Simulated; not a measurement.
Consider CuCl₂.

Input file:

```
crystal:
  lattice:
    - [3.5145146611, -0.1323396122, 0.1096540147]
    - [-1.8718667966, 3.2421683968, 0.0]
    - [0.3236780464, 0.1868756072, 13.2362497314]
  atoms:
    - { symbol: Cu, position: [0.0, 0.0, 0.0], spin: 1.0 }
    - { symbol: Cl, position: [0.3611196057, 0.6805598028, 0.1020454572] }
    - { symbol: Cl, position: [0.6388803943, 0.3194401971, 0.3979545428] }
    - { symbol: Cu, position: [0.0, 0.0, 0.5], spin: -1.0 }
    - { symbol: Cl, position: [0.3611196057, 0.6805598028, 0.6020454572] }
    - { symbol: Cl, position: [0.6388803943, 0.3194401971, 0.8979545428] }
basis:
  ecutwfc: 420
  ecutrho_ratio: 4
kpoints:
  mp_grid: { grid: [10, 10, 3] }
hamiltonian:
  xc: pbe
  hubbard: { sites: [{ species: Cu, l: d, u_eff: 4.0 }] }
scf:
  occupations: { method: gaussian, width: 0.05 }
  lower_state_search: "off"
output:
  forces: true
  stress: true
  eigenvalues: true
  populations: true
  hubbard: { sites: [{ species: Cu, l: d }] }
  write_density: true
  write_potential: true
  elf: true
  volumetric_format: npy
magnetization:
  spin_polarized: true
checkpoint:
  read: start.run
  write: ck
  compress: false
  write_wavefunctions: false
  write_every: 100000
```

Run with:

```sh
dft run input.yaml --threads 2 --pin off --max-ram 2662MiB --backend cpu --events-out ev --progress --plain --runs-dir out
```

Below, planes, directions and counts refer to the conventional cell (a = 5.96 Å, b = 3.74 Å, c = 13.24 Å, α = 90.00°, β = 93.73°, γ = 90.00°).

Space group C2/m; started from the CdI2 prototype, which need not be the ambient phase; Hubbard U of 4 eV on Cu d only; spin-polarised.

Computed with DFT PBE+U, scalar-relativistic, plane waves, PAW.

### What can the converged valence pseudo-density, electron localisation function and spin density tell about the bonding?

Cu–Cl (2.26 Å): the density is about 0.56 e/Å³ at the midpoint; the ELF peaks at about 0.85 in the valence shell of Cl, 0.8 Å from its nucleus, and is about 0.50 at the midpoint.
The spin density sits on Cu: +0.5 μB (×2) and −0.5 μB (×2) in one cell of 12 atoms, with smaller moments on other sites: Cl (±0.18 μB): antiferromagnetic in this solution, which needn't be the ground state, with nearest magnetic neighbours parallel and the sign changing further off. The cell of the calculation (6 atoms) carries 0.0 μB of net spin moment.

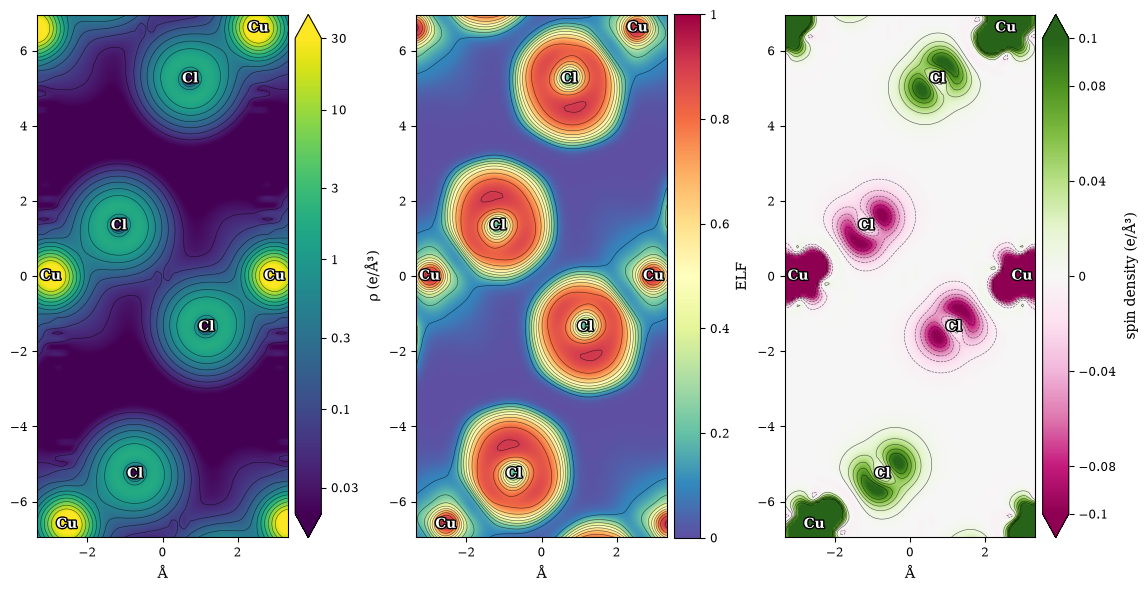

Computed valence pseudo-density, electron localisation function and spin density on the (010) plane of the conventional cell, in this order. 

Core electrons are frozen (PAW), and the valence fields are smoothed inside the atomic spheres.

The PBE+U single point behind this (6 atoms in its input) took 32 s (wall time) on 2 threads of Arm Neoverse V2, with a peak memory of 1.1 GiB. The host was shared, and the program was a development build.
